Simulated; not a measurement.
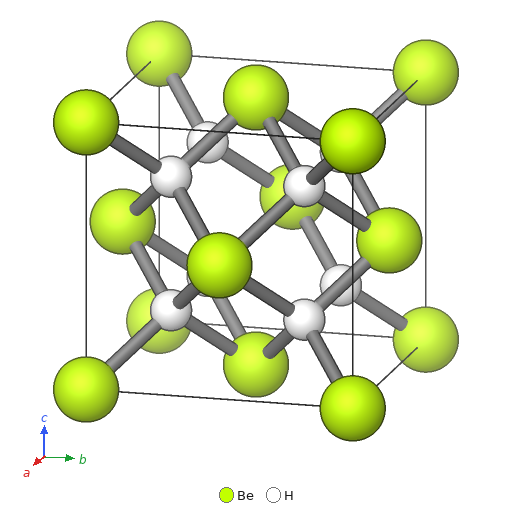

System: BeH₂, space group Fm-3m (No. 225) (cell built by us, not taken from a database). The picture shows the conventional cell.

Input file:
```
crystal:
  lattice:
    - [0.0, 1.9555, 1.9555]
    - [1.9555, 0.0, 1.9555]
    - [1.9555, 1.9555, 0.0]
  atoms:
    - { symbol: Be, position: [0.0, 0.0, 0.0] }
    - { symbol: H, position: [0.25, 0.25, 0.25] }
    - { symbol: H, position: [0.75, 0.75, 0.75] }
basis:
  ecutwfc: 420
kpoints:
  mp_grid: { grid: [18, 18, 18] }
hamiltonian:
  xc: lda
scf:
  occupations: { method: fermi_dirac, width: 0.15 }
output:
  eigenvalues: true
phonons:
  method: dfpt
  eigenvectors: true
```

Launched with:
```bash
dft run input.yaml --threads 1 --pin off --max-ram 1228MiB --backend cpu --events-out ev --progress --plain --runs-dir out
```

How it was computed, with an electronic-structure code: harmonic phonon frequencies at the zone centre with atoms at rest in the given cell, without the long-range term of polar modes, the three translations left out, imaginary frequencies are negative; plane waves with PAW datasets, Γ-centred k mesh. Level: LDA, no spin polarisation.

| setting | value |
| --- | --- |
| wave cutoff | 420 eV |
| k mesh | 18×18×18 |
| occupations | Fermi–Dirac |
| smearing width | 0.15 eV |
| pressure | −0.4 GPa |
| phonon method | linear response |

Predict the zone-centre optical phonon frequencies (the three acoustic modes are left out).

No frequency is imaginary, so the structure is stable to these displacements (zone-boundary modes weren't tested here). The highest mode lies at 1210.3 cm⁻¹. The optical modes lie at 448.1 (×3), 1210.3 (×3) cm⁻¹.

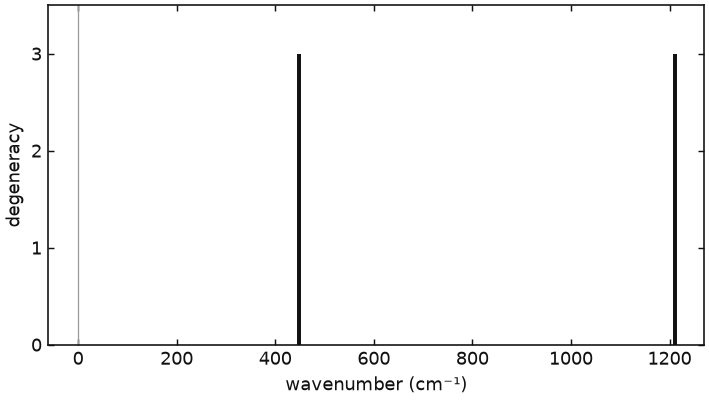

Keep in mind: metal sensitive to the k mesh.

Cost: the LDA phonon run behind this took 17 s (wall time) on one thread of Arm Neoverse N1, with a peak memory of 0.39 GiB. The host was shared, so the time is rough. The program was a development build.
